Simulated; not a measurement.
# Single-point calculation, with input and output: As2Se3 (part 2 of 2)

As2Se3 (5 atoms in the cell); density functional or hybrid calculation with the settings of its input, plane waves, no spin polarisation; cutoff 420 eV, 4×4×4 k-mesh, fixed occupations. The structure was built on a prototype by a generator. The geometry comes from this level: r2scan-rvv10. It belongs to a series of runs on one base structure; here: hamiltonian.xc.exx = 1.0 None.

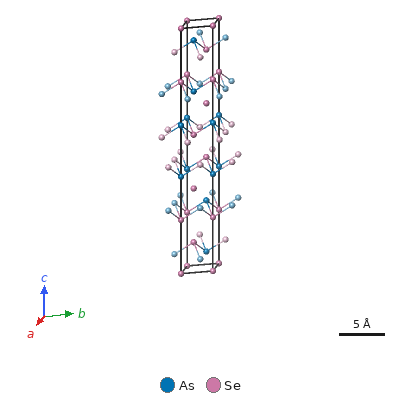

Fig. 1: The input geometry (ball-and-stick view of the cell 3 times as large as that of the calculation, set on its symmetry axes, seen slightly off an axis; neighbours outside the cell are drawn fainter).

Output, continued:
```
SCF iter   1: F=—  HF=-26145.581856 eV  |F-HF|=—  |Δ(HF+E_count)|=         —  Δρ=5.14e-6  dr2=5.62e-8  ethr=1.51e-8  ⟨swp⟩=4.2  Hψ=1302  notcnv=0
preconditioner: auto → none  [insulator: Δε(μ)=5.012 eV  Ē_g=14.134 eV  n_scr=36 (ndim 8)  ℏωp=16.2 eV  f_vac=0.044]
SCF iter   2: F=—  HF=-26145.581856 eV  |F-HF|=—  |Δ(HF+E_count)|=   2.42e-7  Δρ=5.07e-6  dr2=3.53e-8  ethr=2.82e-11  ⟨swp⟩=4.9  Hψ=2410  notcnv=0  defer=2
SCF iter   3: F=—  HF=-26145.581856 eV  |F-HF|=—  |Δ(HF+E_count)|=   5.11e-9  Δρ=9.90e-7  dr2=2.89e-9  ethr=2.82e-11  ⟨swp⟩=4.7  Hψ=1696  notcnv=0  defer=1
SCF iter   4: F=—  HF=-26145.581856 eV  |F-HF|=—  |Δ(HF+E_count)|=   5.40e-9  Δρ=4.02e-7  dr2=4.47e-10  ethr=1.81e-12 (applied; sched 1.66e-12)  ⟨swp⟩=5.2  Hψ=1797  notcnv=0  defer=1
SCF iter   5: F=—  HF=-26145.581856 eV  |F-HF|=—  |Δ(HF+E_count)|=   1.09e-9  Δρ=1.59e-7  dr2=2.81e-10  ethr=1.52e-12 (applied; sched 1.00e-12)  ⟨swp⟩=5.5  Hψ=1509  notcnv=0
SCF iter   6: F=-26145.581856 eV  HF=-26145.581856 eV  |F-HF|=1.06e-10  |Δ(HF+E_count)|=  2.58e-10  Δρ=1.18e-7  dr2=1.68e-10  ethr=1.40e-12 (applied; sched 1.00e-12)  ⟨swp⟩=5.9  Hψ=1375  notcnv=0
SCF 5 converged in 6 iterations: F = -26145.581856 eV  dr2 = 1.68e-10
  Residual-converged pass: ⟨swp⟩=3.1  Hψ=1623  notcnv=0  max |occ|·‖R‖ = 2.7e-7 eV (tolerance 2.7e-7 eV)  dr2=1.70e-10  dr2_onsite=1.35e-12  max |Δocc| = 0.0e0
hybrid outer 4: dexx = +1.741e-7 eV, tail = 3.37e-8 eV, Δε = 4.23e-4 eV (about 1.17e-4 eV left of the loop's levels), ΔF = 3.29e-3 eV/Å (tail 2.29e-3)
Frozen-core exchange: fock
SCF iter   1: F=—  HF=-26145.581856 eV  |F-HF|=—  |Δ(HF+E_count)|=         —  Δρ=5.45e-7  dr2=1.35e-9  ethr=2.16e-10  ⟨swp⟩=4.7  Hψ=1304  notcnv=0
SCF iter   2: F=—  HF=-26145.581856 eV  |F-HF|=—  |Δ(HF+E_count)|=   2.15e-9  Δρ=5.25e-7  dr2=6.45e-10  ethr=2.17e-12 (applied; sched 1.06e-12)  ⟨swp⟩=4.8  Hψ=2154  notcnv=0  defer=1
SCF iter   3: F=-26145.581856 eV  HF=-26145.581856 eV  |F-HF|=1.35e-10  |Δ(HF+E_count)|=   1.44e-9  Δρ=3.62e-7  dr2=1.91e-10  ethr=1.44e-12 (applied; sched 1.00e-12)  ⟨swp⟩=4.9  Hψ=1411  notcnv=0
SCF 6 converged in 3 iterations: F = -26145.581856 eV  dr2 = 1.91e-10
  Residual-converged pass: ⟨swp⟩=3.1  Hψ=1602  notcnv=0  max |occ|·‖R‖ = 2.7e-7 eV (tolerance 2.7e-7 eV)  dr2=1.93e-10  dr2_onsite=2.08e-11  max |Δocc| = 0.0e0
```

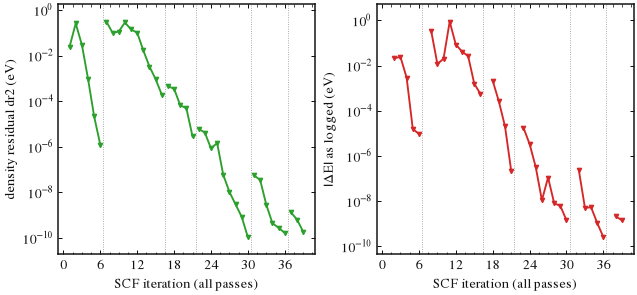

Fig. 2: Convergence of the self-consistent field: density residual dr2 and size of the energy change against the SCF iteration. The run starts with a semilocal functional; after that each stretch between dotted lines is one SCF of the hybrid functional between two exact rebuilds of the exchange operator by the outer loop. Early passes are stopped at a loose threshold. The 6 passes take 3 to 10 iterations each, 39 in all.

```
hybrid outer 5: dexx = +2.692e-9 eV, tail = 6.50e-10 eV, Δε = 4.13e-5 eV (about 2.52e-5 eV left of the loop's levels), ΔF = 4.05e-4 eV/Å (tail 2.84e-4)
the search or the solves at the SCF's close seem to have found levels that the self-consistency loop had missed (the run counts 3). By its estimate they hold under 1e-12 electrons; where the run keeps them, the occupations were computed again with them
hybrid SCF converged: 5 outer / 33 inner (+6 warm-up), last move |dexx| = 2.69e-9 eV, tail = 6.50e-10 eV
Stability not checked: this state was not tested for a lower state beside it, because the functional holds exact exchange (a hybrid, or Hartree-Fock), whose exchange loop this test does not read (fock_operator; see scf.lower_state_search)
Free energy (F): -26145.581856 eV
Frozen-core exchange: fock
Harris-Foulkes:  -26145.581856 eV  (|F-HF|=1.35e-10)
Internal energy: -26145.581856 eV  (E = F + TS)
E sigma→0 (E₀):  -26145.581856 eV
Fermi energy:    6.979018 eV
--- Per-component energies (eV) ---
  E_band       = -2698.528378
  E_kinetic    = 537.398218
  E_local      = -10884.993446  (includes V_loc(G=0)·N_el)
  E_nonlocal   = -3135.206018
  E_hartree    = 5582.480336
  E_xc         = -44.011378
  E_vxc        = -47.359873  (∫ρ·V_xc dr)
  E_exx        = -1440.073446  (= α·E_x^exact, valence–valence)
  E_paw        = -8381.903663  (= ΣΔE_a)
  E_vpaw       = 2546.820697  (= ΣTr[D̂ρ^β])
  E_aug_tail   = -0.001790  (compensation charges beyond the density's cutoff)
  E_ewald      = -8360.221038
  E_core_change = -19.049634  (= ΣΔE_core)
  E_smearing   = -0.000000  (= −TS)
  E_closure    = 0.000003  (closes the sum)
  Σ components = -26145.581856   (vs F -26145.581856, Δ=3.64e-12)
--- Forces (eV/Å), atoms counted from 1 ---
  atom   1  As    -0.00000000    -0.00000000     0.94469038
  atom   2  As     0.00000000     0.00000000    -0.94469038
  atom   3  Se     0.00000000    -0.00000000     1.51325315
  atom   4  Se    -0.00000000     0.00000000    -1.51325315
  atom   5  Se     0.00000000     0.00000000    -0.00000000
  max |Σ_I F_I| component: 5.78e-19 eV/Å
--- Stress (GPa, compression-positive) ---
       -7.312693       0.000000       0.000000
        0.000000      -7.312693      -0.000000
        0.000000      -0.000000      -7.030727
  P = ⅓ Tr σ = -7.2187 GPa (-72.187 kbar)
--- Band table (eV; the first three rows and the last of 13) ---
  k-point 0: bands = ["-57.4650", "-57.4650", "-57.4649", "-57.4649", "-57.4254", "-57.4254", "-57.4251", "-57.4251", "-57.4047", "-57.4046", "-56.7455", "-56.7382", "-56.7382", "-56.6864", "-56.6864", "-45.6468", "-45.6468", "-45.6465", "-45.6465", "-45.6063", "-45.6063", "-45.6063", "-45.6063", "-45.6016", "-45.6016", "-15.4876", "-14.3983", "-12.4833", "-7.0234", "-4.8093", "3.2332", "3.2332", "3.3480", "3.4052", "3.4052", "3.6415", "4.5459", "4.5459", "6.9790", "11.9911", "12.0733", "12.0733", "14.2228", "14.3845"]
  k-point 1: bands = ["-57.4649", "-57.4648", "-57.4646", "-57.4645", "-57.4254", "-57.4254", "-57.4251", "-57.4250", "-57.4044", "-57.4044", "-56.7453", "-56.7382", "-56.7381", "-56.6862", "-56.6860", "-45.6476", "-45.6473", "-45.6465", "-45.6461", "-45.6064", "-45.6063", "-45.6058", "-45.6056", "-45.6011", "-45.6010", "-14.4967", "-13.5299", "-11.8704", "-7.4869", "-5.9964", "-0.8806", "0.0544", "0.9399", "1.4346", "2.3432", "3.7837", "4.5246", "4.5739", "6.3211", "12.5943", "13.2626", "13.7584", "15.1296", "15.3611"]
  k-point 2: bands = ["-57.4649", "-57.4647", "-57.4641", "-57.4641", "-57.4254", "-57.4254", "-57.4252", "-57.4250", "-57.4042", "-57.4042", "-56.7452", "-56.7382", "-56.7381", "-56.6861", "-56.6856", "-45.6486", "-45.6484", "-45.6462", "-45.6457", "-45.6066", "-45.6065", "-45.6052", "-45.6051", "-45.6005", "-45.6004", "-12.1577", "-12.1182", "-11.8763", "-9.1550", "-8.0713", "-3.0836", "0.0311", "0.3475", "0.4800", "1.3648", "1.5347", "3.0939", "4.2526", "5.6430", "12.2450", "13.1050", "14.8567", "15.4560", "15.5792"]
  k-point 12: bands = ["-57.4650", "-57.4650", "-57.4649", "-57.4649", "-57.4254", "-57.4254", "-57.4250", "-57.4250", "-57.4047", "-57.4046", "-56.7455", "-56.7382", "-56.7382", "-56.6864", "-56.6864", "-45.6468", "-45.6468", "-45.6464", "-45.6464", "-45.6062", "-45.6062", "-45.6062", "-45.6062", "-45.6016", "-45.6015", "-15.3601", "-14.6893", "-12.1541", "-7.7418", "-3.8733", "1.6157", "3.1629", "3.1629", "3.5292", "3.5292", "4.4665", "4.4665", "5.8513", "6.0074", "12.2545", "12.3290", "12.3290", "14.0254", "14.0254"]
```

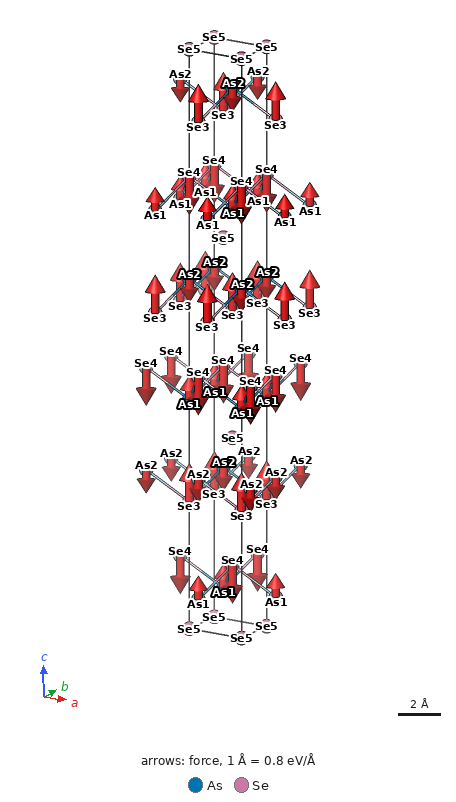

Fig. 3: Forces on the atoms as red arrows (ball-and-stick view of the cell 3 times as large as that of the calculation, set on its symmetry axes, seen slightly off an axis; neighbours outside the cell are drawn fainter; atoms are numbered from 1 in the order of the input). The largest act on Se3, Se4 (1.51 eV/Å); As1, As2 (0.94 eV/Å). The geometry is not a stationary point of this energy.

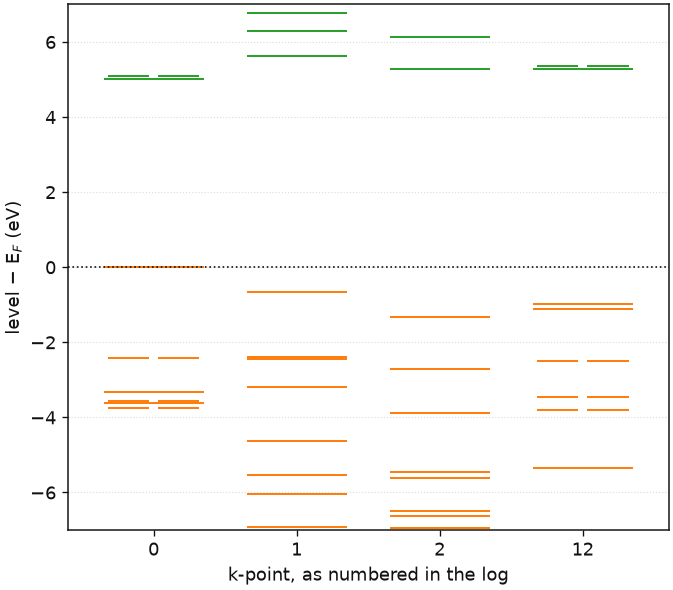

Fig. 4: Kohn–Sham levels near the Fermi level (dotted) at the few k-points that the log prints; levels within 0.02 eV of each other stand side by side. Among these points the highest filled and lowest empty levels are 5.01 eV apart, which is the gap on the mesh.

This output came from the following input.

Input:
```yaml
crystal:
  lattice:
    - [1.8857463201, 1.0887361455, 9.355392753]
    - [-1.8857463201, 1.0887361455, 9.355392753]
    - [0.0, -2.1774722911, 9.355392753]
  atoms:
    - { symbol: As, position: [0.3956845603, 0.3956845603, 0.3956845603] }
    - { symbol: As, position: [0.6043154397, 0.6043154397, 0.6043154397] }
    - { symbol: Se, position: [0.2190948229, 0.2190948229, 0.2190948229] }
    - { symbol: Se, position: [0.7809051771, 0.7809051771, 0.7809051771] }
    - { symbol: Se, position: [0.0, 0.0, 0.0] }
kpoints:
  mp_grid: { grid: [4, 4, 4] }
hamiltonian:
  xc: { exchange: pbe, correlation: pbe, exx: { coeff: 1.0 } }
scf:
  occupations: { method: fixed }
  n_extra_bands: 5
output:
  forces: true
  stress: true
  eigenvalues: true
```

Command:
```bash
dft run input.yaml --threads 4 --pin off --max-ram 4608MiB --backend cpu --events-out ev --progress --plain --runs-dir out
```

Results in brief:

| quantity | value |
| --- | --- |
| outcome | converged |
| space group (tolerance 0.01 Å) | R-3m (166) |
| electrons treated | 78 |
| free energy | −26145.5819 eV |
| Fermi energy | 6.979 eV |
| gap on the k-point mesh | 5.01 eV |
| pressure | −7.22 GPa |
| largest force (length of the vector) | 1.513 eV/Å |
| hardware | 4 threads of Arm Neoverse N1, 16 GiB of memory available, shared host |
| wall time | 96 s (CPU time 5.8 min) |
| peak memory | 2.1 GiB |

Remarks:

Settings chosen away from the usual ones: hamiltonian.xc.exx = 1.0 None. The program warns: the exchange loop's threshold is looser than advised for the stress; the SCF threshold is looser than advised for the printed stress. The cell is under a tension of 7.2 GPa at this level, so it is not at its equilibrium volume.
